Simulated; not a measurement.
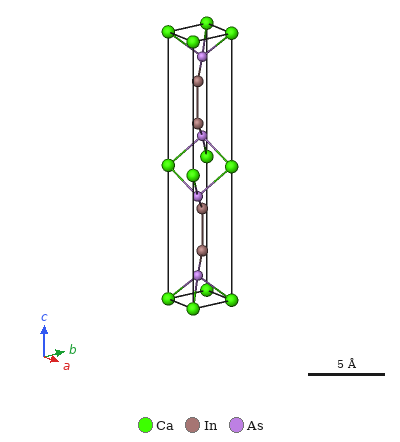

Fig. 1: The structure as given in the input (ball-and-stick view of the cell of the calculation, seen slightly off an axis). Near neighbours in the crystal (not all of them lie inside the picture): Ca has 6 As at 3.04 Å; In has 3 As at 2.73 Å and 1 In at 2.83 Å; As has 3 Ca at 3.04 Å and 3 In at 2.73 Å.

# Run report: CaIn2As2, geometry relaxation (part 1 of 2)

- system: CaIn2As2 (P6₃/mmc, 10 atoms in the cell)
- method: DFT PBEsol, scalar-relativistic, plane waves, PAW, no spin polarisation

**What the program printed**
```
Engine: dft, aarch64-unknown-linux-gnu
Pseudopotentials: kind: paw
Pseudopotential: Ca, paw, valence charge 10, recommended cutoff 420 eV (normal), Ca.paw
Pseudopotential: In, paw, valence charge 13, recommended cutoff 420 eV (normal), In.paw
Pseudopotential: As, paw, valence charge 15, recommended cutoff 420 eV (normal), As.paw
Functional definition: PBEsol
  exchange = pbesol_x
  correlation = pbesol_c
Crystal: 10 atoms, lattice volume = 276.135 Å³
Basis set: ecut = 420 eV, 5333 PW (Γ), exchange–correlation on 60×60×240 points (8 copies of the dense FFT grid, shifted against one another)
Bands: 80, of which v1, the nominal top of the filled ones, is band 66 counted from 1 (65 counted from 0)
Symmetry: 24 space group operations
Space group: P63/mmc (ITA 194), of the structure as read, at distance tolerance 6.5e-5 Å
k-points: 38 of 288
Non-local potential: Ca, projectors of the file, l = 0: 3, l = 1: 2, l = 2: 2
Non-local potential: In, projectors of the file, l = 0: 2, l = 1: 2, l = 2: 2, l = 3: 2
Non-local potential: As, projectors of the file, l = 0: 2, l = 1: 2, l = 2: 3, l = 3: 1
PAW form: soft (Blöchl's): semilocal exchange-correlation on the pseudo side does not see the compensation charge
PAW frozen core: Ca, regenerated for the run's functional, and the local potential with it (the file was generated under x = pbe(κ = 0.804, μ = 0.2195149727645171), c = pbe(β = 0.06672455060314922))
PAW frozen core: In, regenerated for the run's functional, and the local potential with it (the file was generated under x = pbe(κ = 0.804, μ = 0.2195149727645171), c = pbe(β = 0.06672455060314922))
PAW frozen core: As, regenerated for the run's functional, and the local potential with it (the file was generated under x = pbe(κ = 0.804, μ = 0.2195149727645171), c = pbe(β = 0.06672455060314922))
PAW one-centre angular grid: Ca, 110 points (default); XC on 64 Gauss nodes
PAW one-centre angular grid: In, 590 points (default); XC on 64 Gauss nodes
PAW one-centre angular grid: As, 590 points (default); XC on 64 Gauss nodes
Initial density: superposition of atomic densities (neutral atoms: chi_scale 0, normalization atom), corrected by the library's trained network
Initial wavefunctions: pseudopotential atomic-orbital guess
Functional: x = pbesol(κ = 0.804, μ = 0.12345679012345678), c = pbesol(β = 0.046)
SCF iter   1: F=—  HF=-44947.043035 eV  |F-HF|=—  |Δ(HF+E_count)|=         —  Δρ=4.80e-3  dr2=1.33e-1  ethr=1.77e-3  ⟨swp⟩=7.9  Hψ=12354  notcnv=0  defer=34
preconditioner: auto → Resta (q_TF=auto, 2.412 Å⁻¹)  ε∞=3.4  [insulator: Δε(μ)=0.061 eV  Ē_g=12.556 eV  σ=0.010 eV  W_gap=1.00  n_scr=66 (ndim 8)  ℏωp=19.5 eV  f_vac=0.052  D(μ)=0.00/eV (n_scr^D=0)  ε∞_Penn≈3.4]
SCF iter   2: F=—  HF=-44947.020680 eV  |F-HF|=—  |Δ(HF+E_count)|=   2.24e-2  Δρ=2.15e-3  dr2=2.40e-2  ethr=1.01e-4  ⟨swp⟩=3.2  Hψ=4699  notcnv=0  defer=338
SCF iter   3: F=—  HF=-44947.016866 eV  |F-HF|=—  |Δ(HF+E_count)|=   3.81e-3  Δρ=1.11e-3  dr2=4.81e-3  ethr=1.82e-5  ⟨swp⟩=2.6  Hψ=3382  notcnv=0  defer=338
SCF iter   4: F=—  HF=-44947.016663 eV  |F-HF|=—  |Δ(HF+E_count)|=   2.03e-4  Δρ=2.54e-4  dr2=2.39e-4  ethr=3.64e-6  ⟨swp⟩=2.0  Hψ=3580  notcnv=0  defer=338
SCF iter   5: F=—  HF=-44947.016753 eV  |F-HF|=—  |Δ(HF+E_count)|=   8.96e-5  Δρ=7.70e-5  dr2=2.42e-5  ethr=1.81e-7  ⟨swp⟩=2.0  Hψ=5132  notcnv=0  defer=338
SCF iter   6: F=—  HF=-44947.016487 eV  |F-HF|=—  |Δ(HF+E_count)|=   2.66e-4  Δρ=2.39e-5  dr2=2.94e-6  ethr=1.83e-8  ⟨swp⟩=2.0  Hψ=5140  notcnv=0  defer=338
SCF iter   7: F=—  HF=-44947.016487 eV  |F-HF|=—  |Δ(HF+E_count)|=   7.71e-7  Δρ=1.01e-5  dr2=3.90e-7  ethr=2.23e-9  ⟨swp⟩=2.0  Hψ=5139  notcnv=0  defer=338
SCF iter   8: F=-44947.016488 eV  HF=-44947.016488 eV  |F-HF|=3.36e-8  |Δ(HF+E_count)|=   2.89e-7  Δρ=2.89e-6  dr2=5.87e-8  ethr=7.58e-11  ⟨swp⟩=14.4  Hψ=22194  notcnv=0
SCF 1 converged in 8 iterations: F = -44947.016488 eV  dr2 = 5.87e-8
  greatest PAW one-centre occupation: 0.999 electrons in one spin orbital (limit 2), on the As atom at site 9 (counted from 0), in its partial waves of l = 2
relax step   1: F+E_penalty+E_count = -44947.01648771 eV  Δ(F+E_penalty+E_count) = +0.000e0 eV  max|allowed force component| = 8.418e-2 eV/Å  Δτ_max = 0.0000 Å  P = -2.409 GPa  Ω = 276.135 Å³  (8 SCF iters, dr2 threshold 1.00e-7 eV, accepted)
Crystal: 10 atoms, lattice volume = 254.087 Å³
Basis set: ecut = 420 eV, 4955 PW (Γ), exchange–correlation on 60×60×240 points (8 copies of the dense FFT grid, shifted against one another)
Initial density: handed on by an earlier stage of this run
Initial wavefunctions: those handed on with the density
iter 1 solved again at ethr=2.18e-4 eV; its pass at ethr=3.10e-3 eV (dr2=2.87e-1 eV) is discarded
SCF iter   1: F=—  HF=-44947.103496 eV  |F-HF|=—  |Δ(HF+E_count)|=         —  Δρ=4.10e-3  dr2=2.89e-1  ethr=2.18e-4  ⟨swp⟩=3.1  Hψ=13489  notcnv=0  defer=1
preconditioner: auto → Resta (q_TF=auto, 2.446 Å⁻¹)  ε∞=3.6  [insulator: Δε(μ)=0.040 eV  Ē_g=12.705 eV  σ=0.010 eV  W_gap=1.00  n_scr=66 (ndim 8)  ℏωp=20.3 eV  f_vac=0.023  D(μ)=0.01/eV (n_scr^D=0)  ε∞_Penn≈3.6]
SCF iter   2: F=—  HF=-44947.054215 eV  |F-HF|=—  |Δ(HF+E_count)|=   4.93e-2  Δρ=1.94e-3  dr2=8.59e-3  ethr=2.18e-4  ⟨swp⟩=4.0  Hψ=4851  notcnv=0  defer=34
SCF iter   3: F=—  HF=-44947.053663 eV  |F-HF|=—  |Δ(HF+E_count)|=   5.52e-4  Δρ=1.07e-3  dr2=2.62e-3  ethr=6.51e-6  ⟨swp⟩=3.1  Hψ=4451  notcnv=0  defer=51
SCF iter   4: F=—  HF=-44947.053841 eV  |F-HF|=—  |Δ(HF+E_count)|=   1.78e-4  Δρ=4.78e-4  dr2=6.32e-4  ethr=1.98e-6  ⟨swp⟩=1.9  Hψ=3204  notcnv=0  defer=51
SCF iter   5: F=—  HF=-44947.053542 eV  |F-HF|=—  |Δ(HF+E_count)|=   2.99e-4  Δρ=9.55e-5  dr2=3.33e-5  ethr=4.79e-7  ⟨swp⟩=2.2  Hψ=5849  notcnv=0  defer=51
SCF iter   6: F=—  HF=-44947.053546 eV  |F-HF|=—  |Δ(HF+E_count)|=   4.02e-6  Δρ=2.78e-5  dr2=3.45e-6  ethr=2.53e-8  ⟨swp⟩=2.0  Hψ=5428  notcnv=0  defer=51
SCF iter   7: F=-44947.053548 eV  HF=-44947.053548 eV  |F-HF|=5.93e-8  |Δ(HF+E_count)|=   2.19e-6  Δρ=7.87e-6  dr2=2.64e-7  ethr=7.58e-10  ⟨swp⟩=12.3  Hψ=24732  notcnv=0
SCF 2 converged in 7 iterations: F = -44947.053548 eV  dr2 = 2.64e-7
  Residual-converged pass: ⟨swp⟩=1.0  Hψ=3192  notcnv=0  max |occ|·‖R‖ = 7.1e-9 eV (tolerance 1.0e-8 eV)  dr2=2.64e-7  dr2_onsite=1.28e-8  max |Δocc| = 4.5e-14
relax step   2: F+E_penalty+E_count = -44947.05354787 eV  Δ(F+E_penalty+E_count) = -3.706e-2 eV  max|allowed force component| = 2.075e-1 eV/Å  Δτ_max = 0.0312 Å  P = +1.988 GPa  Ω = 254.087 Å³  energy of the carried Pulay correction = +3.337e-3 eV  (7 SCF iters, dr2 threshold 1.00e-6 eV, accepted)
Crystal: 10 atoms, lattice volume = 262.979 Å³
Basis set: ecut = 420 eV, 5081 PW (Γ), exchange–correlation on 60×60×240 points (8 copies of the dense FFT grid, shifted against one another)
iter 1 solved again at ethr=3.85e-5 eV; its pass at ethr=3.10e-3 eV (dr2=5.09e-2 eV) is discarded
SCF iter   1: F=—  HF=-44947.134009 eV  |F-HF|=—  |Δ(HF+E_count)|=         —  Δρ=2.86e-3  dr2=5.14e-2  ethr=3.85e-5  ⟨swp⟩=4.0  Hψ=13266  notcnv=0
preconditioner: auto → Resta (q_TF=auto, 2.432 Å⁻¹)  ε∞=3.4  [insulator: Δε(μ)=0.125 eV  Ē_g=12.797 eV  σ=0.010 eV  W_gap=1.00  n_scr=66 (ndim 8)  ℏωp=20.0 eV  f_vac=0.043  D(μ)=0.00/eV (n_scr^D=0)  ε∞_Penn≈3.4]
SCF iter   2: F=—  HF=-44947.124537 eV  |F-HF|=—  |Δ(HF+E_count)|=   9.47e-3  Δρ=1.42e-3  dr2=3.19e-3  ethr=3.85e-5  ⟨swp⟩=4.3  Hψ=4727  notcnv=0  defer=14
SCF iter   3: F=—  HF=-44947.124336 eV  |F-HF|=—  |Δ(HF+E_count)|=   2.00e-4  Δρ=6.94e-4  dr2=7.93e-4  ethr=2.42e-6  ⟨swp⟩=3.0  Hψ=5626  notcnv=0  defer=17
SCF iter   4: F=—  HF=-44947.124194 eV  |F-HF|=—  |Δ(HF+E_count)|=   1.42e-4  Δρ=1.17e-4  dr2=4.84e-5  ethr=6.01e-7  ⟨swp⟩=2.0  Hψ=5258  notcnv=0  defer=17
SCF iter   5: F=—  HF=-44947.124209 eV  |F-HF|=—  |Δ(HF+E_count)|=   1.46e-5  Δρ=3.34e-5  dr2=5.99e-6  ethr=3.67e-8  ⟨swp⟩=2.0  Hψ=5453  notcnv=0  defer=17
SCF iter   6: F=—  HF=-44947.124209 eV  |F-HF|=—  |Δ(HF+E_count)|=   6.23e-8  Δρ=1.67e-5  dr2=1.16e-6  ethr=7.58e-10  ⟨swp⟩=12.3  Hψ=27355  notcnv=0
SCF iter   7: F=-44947.124210 eV  HF=-44947.124209 eV  |F-HF|=7.25e-8  |Δ(HF+E_count)|=   6.63e-7  Δρ=6.07e-6  dr2=1.32e-7  ethr=7.58e-10  ⟨swp⟩=9.7  Hψ=21143  notcnv=0
SCF 3 converged in 7 iterations: F = -44947.124210 eV  dr2 = 1.32e-7
  Residual-converged pass: ⟨swp⟩=1.0  Hψ=3193  notcnv=0  max |occ|·‖R‖ = 7.0e-9 eV (tolerance 1.0e-8 eV)  dr2=1.32e-7  dr2_onsite=1.75e-8  max |Δocc| = 1.3e-25
  greatest PAW one-centre occupation: 0.999 electrons in one spin orbital (limit 2), on the As atom at site 7 (counted from 0), in its partial waves of l = 2
relax step   3: F+E_penalty+E_count = -44947.12420956 eV  Δ(F+E_penalty+E_count) = -7.066e-2 eV  max|allowed force component| = 5.223e-2 eV/Å  Δτ_max = 0.0411 Å  P = -0.112 GPa  Ω = 262.979 Å³  energy of the carried Pulay correction = +1.958e-3 eV  (7 SCF iters, dr2 threshold 1.00e-6 eV, accepted)
Crystal: 10 atoms, lattice volume = 262.592 Å³
iter 1 solved again at ethr=4.37e-7 eV; its pass at ethr=3.10e-3 eV (dr2=5.77e-4 eV) is discarded
SCF iter   1: F=—  HF=-44947.125686 eV  |F-HF|=—  |Δ(HF+E_count)|=         —  Δρ=6.31e-4  dr2=5.87e-4  ethr=4.37e-7  ⟨swp⟩=3.6  Hψ=12095  notcnv=0  defer=1
preconditioner: auto → Resta (q_TF=auto, 2.433 Å⁻¹)  ε∞=3.5  [insulator: Δε(μ)=0.129 eV  Ē_g=12.748 eV  σ=0.010 eV  W_gap=1.00  n_scr=66 (ndim 8)  ℏωp=20.0 eV  f_vac=0.038  D(μ)=0.00/eV (n_scr^D=0)  ε∞_Penn≈3.5]
SCF iter   2: F=—  HF=-44947.125520 eV  |F-HF|=—  |Δ(HF+E_count)|=   1.66e-4  Δρ=3.07e-4  dr2=1.32e-4  ethr=4.37e-7  ⟨swp⟩=2.8  Hψ=4946  notcnv=0
SCF iter   3: F=—  HF=-44947.125221 eV  |F-HF|=—  |Δ(HF+E_count)|=   2.99e-4  Δρ=4.35e-5  dr2=6.10e-6  ethr=1.00e-7  ⟨swp⟩=2.0  Hψ=5169  notcnv=0
SCF iter   4: F=—  HF=-44947.125222 eV  |F-HF|=—  |Δ(HF+E_count)|=   4.62e-7  Δρ=1.79e-5  dr2=1.50e-6  ethr=4.62e-9  ⟨swp⟩=2.0  Hψ=5472  notcnv=0
SCF iter   5: F=-44947.125222 eV  HF=-44947.125222 eV  |F-HF|=2.50e-8  |Δ(HF+E_count)|=   4.23e-9  Δρ=5.11e-6  dr2=1.32e-7  ethr=1.29e-10  ⟨swp⟩=9.2  Hψ=21099  notcnv=0
SCF 4 converged in 5 iterations: F = -44947.125222 eV  dr2 = 1.32e-7
relax step   4: F+E_penalty+E_count = -44947.12522197 eV  Δ(F+E_penalty+E_count) = -1.012e-3 eV  max|allowed force component| = 2.109e-2 eV/Å  Δτ_max = 0.0112 Å  P = -0.006 GPa  Ω = 262.592 Å³  energy of the carried Pulay correction = +2.017e-3 eV  (5 SCF iters, dr2 threshold 1.71e-7 eV, accepted)
Crystal: 10 atoms, lattice volume = 262.471 Å³
Basis set: ecut = 420 eV, 5093 PW (Γ), exchange–correlation on 60×60×240 points (8 copies of the dense FFT grid, shifted against one another)
iter 1 solved again at ethr=7.67e-8 eV; its pass at ethr=3.10e-3 eV (dr2=1.01e-4 eV) is discarded
SCF iter   1: F=—  HF=-44947.125707 eV  |F-HF|=—  |Δ(HF+E_count)|=         —  Δρ=2.09e-4  dr2=9.63e-5  ethr=7.67e-8  ⟨swp⟩=3.9  Hψ=12207  notcnv=0  defer=4
preconditioner: auto → Resta (q_TF=auto, 2.433 Å⁻¹)  ε∞=3.5  [insulator: Δε(μ)=0.124 eV  Ē_g=12.746 eV  σ=0.010 eV  W_gap=1.00  n_scr=66 (ndim 8)  ℏωp=20.0 eV  f_vac=0.038  D(μ)=0.00/eV (n_scr^D=0)  ε∞_Penn≈3.5]
SCF iter   2: F=—  HF=-44947.125667 eV  |F-HF|=—  |Δ(HF+E_count)|=   3.96e-5  Δρ=1.02e-4  dr2=2.05e-5  ethr=7.29e-8  ⟨swp⟩=2.2  Hψ=3811  notcnv=0
SCF iter   3: F=—  HF=-44947.125401 eV  |F-HF|=—  |Δ(HF+E_count)|=   2.67e-4  Δρ=1.52e-5  dr2=1.15e-6  ethr=1.55e-8  ⟨swp⟩=2.0  Hψ=5168  notcnv=0
SCF iter   4: F=—  HF=-44947.125401 eV  |F-HF|=—  |Δ(HF+E_count)|=   5.48e-9  Δρ=5.15e-6  dr2=2.19e-7  ethr=8.68e-10  ⟨swp⟩=2.1  Hψ=3542  notcnv=0
SCF iter   5: F=-44947.125401 eV  HF=-44947.125401 eV  |F-HF|=2.50e-9  |Δ(HF+E_count)|=   1.47e-8  Δρ=1.78e-6  dr2=1.15e-8  ethr=2.11e-11  ⟨swp⟩=8.6  Hψ=18628  notcnv=0
SCF 5 converged in 5 iterations: F = -44947.125401 eV  dr2 = 1.15e-8
relax step   5: F+E_penalty+E_count = -44947.12540064 eV  Δ(F+E_penalty+E_count) = -1.787e-4 eV  max|allowed force component| = 9.136e-3 eV/Å  Δτ_max = 0.0042 Å  P = -0.002 GPa  Ω = 262.471 Å³  energy of the carried Pulay correction = +2.036e-3 eV  (5 SCF iters, dr2 threshold 2.78e-8 eV, accepted)
Crystal: 10 atoms, lattice volume = 262.484 Å³
iter 1 solved again at ethr=7.57e-9 eV; its pass at ethr=3.10e-3 eV (dr2=1.00e-5 eV) is discarded
SCF iter   1: F=—  HF=-44947.125462 eV  |F-HF|=—  |Δ(HF+E_count)|=         —  Δρ=5.67e-5  dr2=8.43e-6  ethr=7.57e-9  ⟨swp⟩=3.4  Hψ=12654  notcnv=0  defer=3
preconditioner: auto → Resta (q_TF=auto, 2.433 Å⁻¹)  ε∞=3.5  [insulator: Δε(μ)=0.125 eV  Ē_g=12.748 eV  σ=0.010 eV  W_gap=1.00  n_scr=66 (ndim 8)  ℏωp=20.0 eV  f_vac=0.038  D(μ)=0.00/eV (n_scr^D=0)  ε∞_Penn≈3.5]
SCF iter   2: F=—  HF=-44947.125447 eV  |F-HF|=—  |Δ(HF+E_count)|=   1.52e-5  Δρ=2.91e-5  dr2=2.30e-6  ethr=6.39e-9  ⟨swp⟩=2.0  Hψ=3413  notcnv=0
SCF iter   3: F=—  HF=-44947.125446 eV  |F-HF|=—  |Δ(HF+E_count)|=   6.49e-7  Δρ=7.35e-6  dr2=4.10e-7  ethr=1.74e-9  ⟨swp⟩=2.0  Hψ=3654  notcnv=0
SCF iter   4: F=—  HF=-44947.125446 eV  |F-HF|=—  |Δ(HF+E_count)|=   7.18e-8  Δρ=1.84e-6  dr2=1.40e-8  ethr=3.11e-10  ⟨swp⟩=2.0  Hψ=3446  notcnv=0
SCF iter   5: F=-44947.125446 eV  HF=-44947.125446 eV  |F-HF|=8.00e-11  |Δ(HF+E_count)|=  5.31e-10  Δρ=5.31e-7  dr2=9.13e-10  ethr=3.95e-12  ⟨swp⟩=9.1  Hψ=16861  notcnv=0
SCF 6 converged in 5 iterations: F = -44947.125446 eV  dr2 = 9.13e-10
relax step   6: F+E_penalty+E_count = -44947.12544600 eV  Δ(F+E_penalty+E_count) = -4.536e-5 eV  max|allowed force component| = 2.789e-4 eV/Å  Δτ_max = 0.0010 Å  P = -0.000 GPa  Ω = 262.484 Å³  energy of the carried Pulay correction = +2.034e-3 eV  (5 SCF iters, dr2 threshold 5.22e-9 eV, accepted)
Initial wavefunctions: pseudopotential atomic-orbital guess (no wavefunctions were taken with the density)
iter 1 solved again at ethr=1.80e-6 eV; its pass at ethr=3.10e-3 eV (dr2=2.38e-3 eV) is discarded
SCF iter   1: F=—  HF=-44947.123700 eV  |F-HF|=—  |Δ(HF+E_count)|=         —  Δρ=6.04e-5  dr2=1.80e-6  ethr=1.80e-6  ⟨swp⟩=4.3  Hψ=20089  notcnv=0
eigensolver tolerance schedule: the retry pair's looser diagonalisation over-reported the residual by 1315.49 of it (diagonalisation noise at 3.24 of the residual, at the tolerance the schedule requests for it); recorded, not acted on — ethr = c·dr2/N_el stays at c = 1.0e-1
SCF iter   2: F=—  HF=-44947.123431 eV  |F-HF|=—  |Δ(HF+E_count)|=   2.70e-4  Δρ=2.98e-5  dr2=5.16e-7  ethr=1.37e-9  ⟨swp⟩=2.3  Hψ=5553  notcnv=0
SCF iter   3: F=—  HF=-44947.123431 eV  |F-HF|=—  |Δ(HF+E_count)|=   2.19e-7  Δρ=9.04e-6  dr2=5.97e-8  ethr=3.91e-10  ⟨swp⟩=2.7  Hψ=4421  notcnv=0
SCF iter   4: F=—  HF=-44947.123431 eV  |F-HF|=—  |Δ(HF+E_count)|=   8.24e-9  Δρ=1.20e-6  dr2=1.93e-9  ethr=4.52e-11  ⟨swp⟩=2.0  Hψ=5472  notcnv=0
SCF iter   5: F=—  HF=-44947.123431 eV  |F-HF|=—  |Δ(HF+E_count)|=   1.06e-9  Δρ=1.72e-7  dr2=1.07e-10  ethr=1.46e-12  ⟨swp⟩=2.0  Hψ=5472  notcnv=0
SCF iter   6: F=-44947.123431 eV  HF=-44947.123431 eV  |F-HF|=2.18e-11  |Δ(HF+E_count)|=  2.18e-11  Δρ=6.61e-8  dr2=2.81e-11  ethr=1.00e-12  ⟨swp⟩=6.3  Hψ=12665  notcnv=0
SCF 7 converged in 6 iterations: F = -44947.123431 eV  dr2 = 2.81e-11
relax step   7: F+E_penalty+E_count = -44947.12343095 eV  Δ(F+E_penalty+E_count) = +2.015e-3 eV  max|allowed force component| = 3.131e-4 eV/Å  Δτ_max = 0.0000 Å  P = -0.002 GPa  Ω = 262.484 Å³  stress off target by 2.38e-3 GPa  SCF on the basis re-selected at this cell (its energy is not comparable with the rows above)  (6 SCF iters)
```

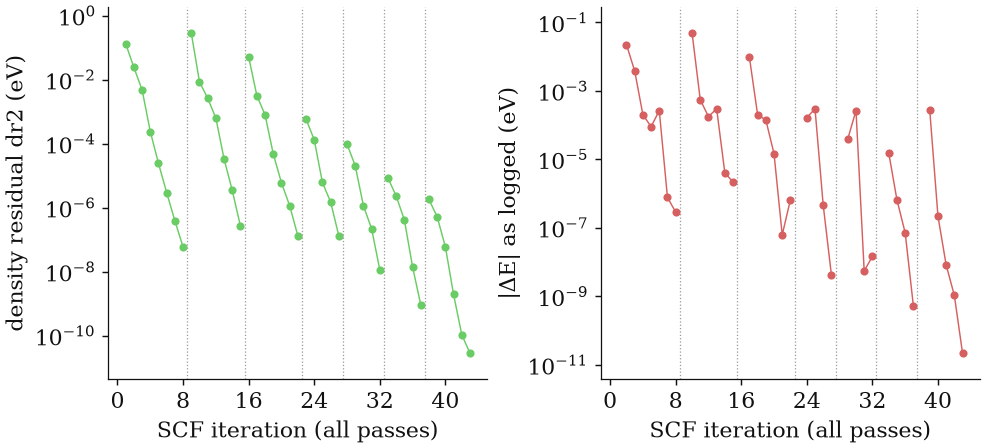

Fig. 2: Convergence of the self-consistent field: density residual dr2 and size of the energy change against the SCF iteration. The dotted lines part the SCF passes of the relaxation: geometry steps, rejected trials and re-solves on a re-selected basis. The 7 passes take 5 to 8 iterations each, 43 in all.

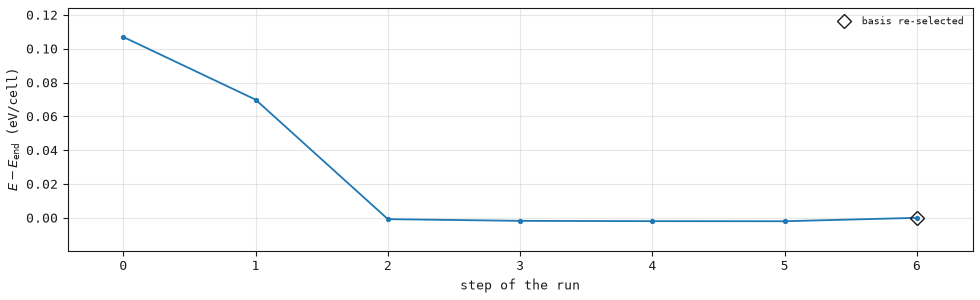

Fig. 3: Progress of the relaxation, step by step (the first geometry is step 0 here and step 1 in the log).

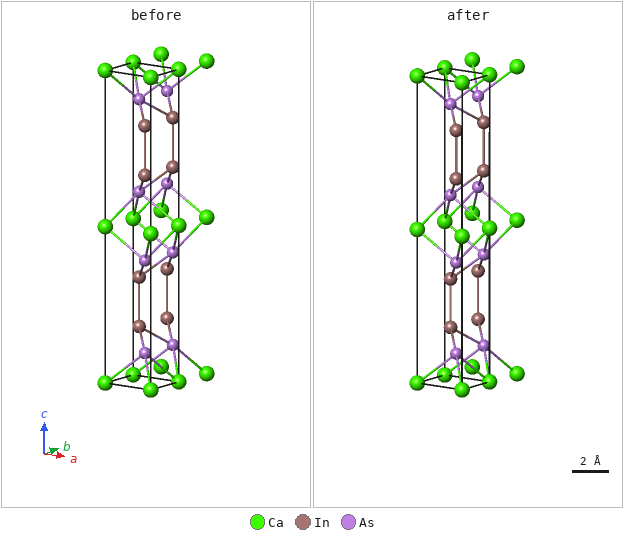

Fig. 4: Before (left) and after (right) the relaxation, at one scale (ball-and-stick view of the cell of the calculation, repeated 1 × 2 × 1, seen slightly off an axis). No atom moves by more than 0.005 Å relative to the cell. The volume changes by −4.9 %, with a = b 4.220 → 4.150 Å (−1.6 %), c 17.908 → 17.597 Å (−1.7 %). Distances before and after: In3–In6 2.830 → 2.777 Å, Ca1–As10 3.044 → 2.992 Å, In3–As9 2.732 → 2.689 Å. The space group stays P6_3/mmc (No. 194). Over 5 geometry steps the energy falls by 0.109 eV per cell of the calculation. The largest force component goes from 0.084 to 0.00031 eV/Å. Pressure: −2.41 GPa at the start and 0.00 GPa at the end. A last SCF at the same geometry on a re-selected plane-wave basis shifts the energy by +2.0 meV per cell of the calculation. (Atoms are counted from 1 in the order of the input.)

```
basis re-selected at this cell: Δ(F+E_penalty+E_count) = +2.015e-3 eV, ΔP = -0.001 GPa vs the last step (what re-selecting the basis moved, of the pressure what is left beyond the Pulay correction that the steps carried, after the strain that the cell walked since its last selection, with what the two solves' SCF thresholds leave and, on support functions, any second-order correction that the steps lacked; it is no measure of the basis error at this ecutwfc). This SCF's stress stands 2.38e-3 GPa from its target on what of the cell is left free (relax.cell.stress_tol is 5.00e-2 GPa) and its largest allowed force component is 3.13e-4 eV/Å (relax.f_tol is 5.00e-3 eV/Å): within both
SCF converged after 6 iterations
Free energy (F): -44947.123431 eV
Harris-Foulkes:  -44947.123431 eV  (|F-HF|=2.18e-11)
Internal energy: -44947.123431 eV  (E = F + TS)
E sigma→0 (E₀):  -44947.123431 eV
Fermi energy:    9.112386 eV
--- Per-component energies (eV) ---
  E_band       = -1437.593868
  E_kinetic    = 1945.641046
  E_local      = -14193.407696  (includes V_loc(G=0)·N_el)
  E_nonlocal   = -1071.740753
  E_hartree    = 6679.344656
  E_xc         = -1442.728986
  E_vxc        = -1060.452591  (∫ρ·V_xc dr)
  E_paw        = -25181.448479  (= ΣΔE_a)
  E_vpaw       = -416.323491  (= ΣTr[D̂ρ^β])
  E_aug_tail   = 0.000121  (compensation charges beyond the density's cutoff)
  E_ewald      = -11687.830253
  E_core_change = 5.046913  (= ΣΔE_core)
  E_smearing   = -0.000000  (= −TS)
  E_closure    = -0.000000  (closes the sum)
  Σ components = -44947.123431   (vs F -44947.123431, Δ=0.00e0)
```

The PBEsol cell relaxation behind this (10 atoms in its input) took 86 s on 4 threads of Arm Neoverse V2, with a peak memory of 1.2 GiB. Command: `dft run input.yaml --threads 4 --pin off --max-ram 10240MiB --backend cpu --events-out ev --progress --plain --runs-dir out`. The host was shared, so the time is rough. The program was a development build.
